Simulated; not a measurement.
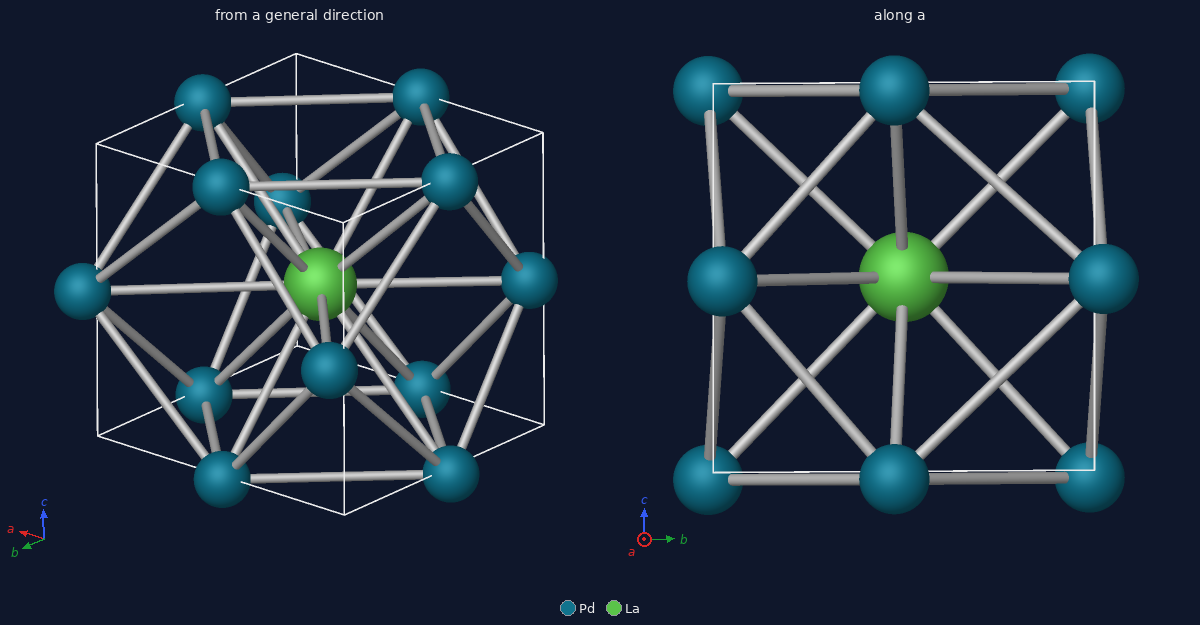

View from a general direction and along the a axis, drawn as a ball-and-stick model. The frame is the unit cell; atoms at its boundary are shown with their periodic copies.

Unit-cell dimensions: a = 4.274 Å, b = 4.156 Å, c = 4.236 Å, α = 89.63°, β = 89.57°, γ = 89.32°.

Question: What composition does the cell have?

Answer: LaPd$_{3}$. The cell holds 1 La, 3 Pd, counting shared atoms by their share.

Question: Which higher symmetry does the arrangement come close to?

Answer: It is a distorted form of a primitive cubic structure, space group Pm-3m (No. 221) within 0.45 Å: Cu₃Au (L1₂) type.

It derives from a structure type known for this compound. The cell was then strained or its atoms displaced on purpose. The program was used for an electronic-structure calculation on it.

At this level of theory the cell isn't at rest (force components up to 0.8 eV/Å), so its distances can differ from those at equilibrium, the more so the softer the solid.

Cost: the PBE single point behind this (4 atoms in its input) took 71 s of wall time on 2 threads of Arm Neoverse N1. Command: `dft run input.yaml --threads 2 --pin off --max-ram 2662MiB --backend cpu --events-out ev --progress --plain --runs-dir out`. The host was shared, so the time is rough. The program was a development build.
